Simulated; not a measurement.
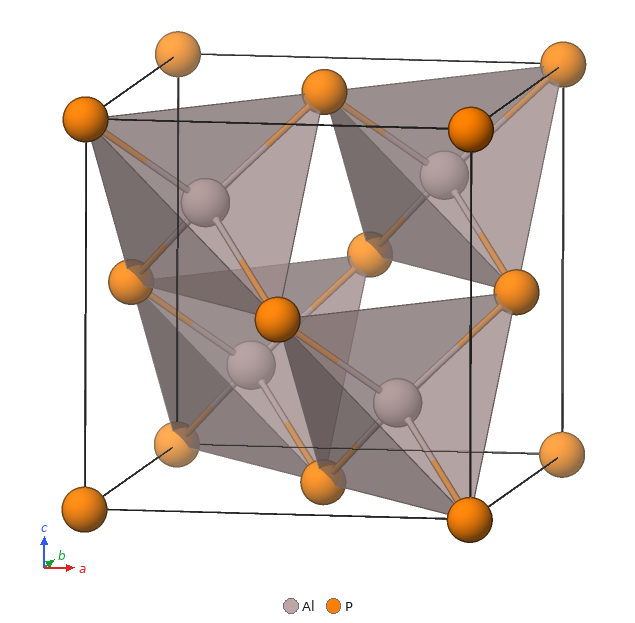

The image is a polyhedral drawing of a crystal, viewed slightly off an axis. One drawn cell (a repeat of the simulation cell) is framed, with atoms on its boundary repeated.

AlP, a = 5.511 Å, b = 5.511 Å, c = 5.511 Å, α = 89.32°, β = 89.32°, γ = 89.32°. Strictly the space group is R3m (No. 160, within 0.01 Å). It is a distorted form of a face-centred cubic structure, space group F-43m (No. 216) within 0.25 Å: zinc blende (sphalerite type). The cell started as a structure type filled with these elements by a generator (whether the compound takes this form wasn't checked). The cell was then strained or its atoms displaced on purpose. The program was used for an electronic-structure calculation on it.

This one geometry was computed with an electronic-structure code (DFT, plane waves, PAW) at three levels of theory: r2SCAN, HSE06 and PBE. It was relaxed with r2SCAN and then strained.

Q: Which level gives the highest pressure at this volume, and what does that say about its equilibrium volume?

A: Highest: PBE (-0.1 GPa), which points to the largest equilibrium volume. Lowest, with the smallest volume: r2SCAN (-1.5 GPa) and HSE06 (-1.7 GPa). Levels within 0.5 GPa of each other can't be told apart.

Q: How does the band gap change with the level of theory?

A: PBE: a gap of 1.58 eV, indirect; r2SCAN: a gap of 1.90 eV, indirect; HSE06: a gap of 2.26 eV, indirect.

Q: Collect the results in a table.

A:
| level | cutoff (eV) | k-mesh of the run's cell | gap (eV) | pressure (GPa) |
| --- | --- | --- | --- | --- |
| r2SCAN | 500 | 8×8×8 | 1.90 | -1.5 |
| HSE06 | 420 | 6×6×6 | 2.26 | -1.7 |
| PBE | 420 | 8×8×8 | 1.58 | -0.1 |

Gaps are taken on the k-mesh, the band path or extra points of each run.

Wall time of the runs with 2 atoms in the input: PBE single point, 1.1 s; r2SCAN single point, 2.1 s; HSE06 single point, 21 s. They ran on 4 threads of Arm Neoverse V2. Launch command: `dft run input.yaml --threads 4 --pin off --max-ram 3686MiB --backend cpu --events-out ev --progress --plain --runs-dir out`. This isn't a like-for-like benchmark. The hosts were shared with other jobs. The program was a development build.
